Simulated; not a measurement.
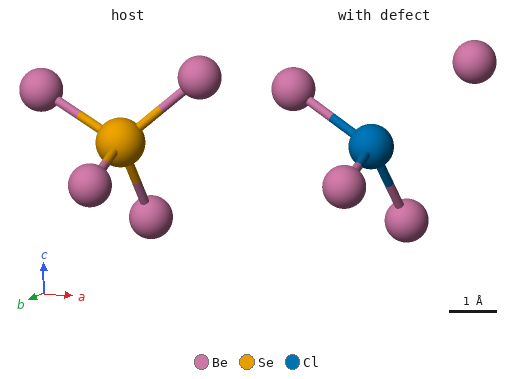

Left: perfect BeSe. Right: the same region with one point defect, after relaxing the atoms in a supercell of 64 sites. Style: ball-and-stick. Shown: the atoms within 3.3 Å of one point, from a free direction.

Computed with DFT, PBEsol, PAW, plane waves. (plane-wave cutoff 420 eV; k-point mesh 1 × 1 × 1; mesh shifted by (0.25, 0.25, 0.25); collinear spin) Fermi-Dirac smearing of 0.01 eV. The axes drawn are those of the host's conventional cell.

**What kind of defect was made?**

A selenium atom is replaced by chlorine.

The charge state of the cell is 0.

**What does the relaxation do around it?**

In the host the Se atom has 4 Be at 2.22 Å; the Cl atom ends with 3 Be at 2.22 to 2.26 Å. Of the host's atoms, a beryllium atom moves furthest from its site, by 0.53 Å. The Cl atom itself moves 0.15 Å from where it was put. The cell's net moment is 1.00 μB.

Cost: the PBEsol relaxation behind this (64 atoms in its input) took 9.1 s (wall time) on one NVIDIA GB200 GPU, with 8 threads of Arm Neoverse V2. The machine was shared, and the program was a development build.
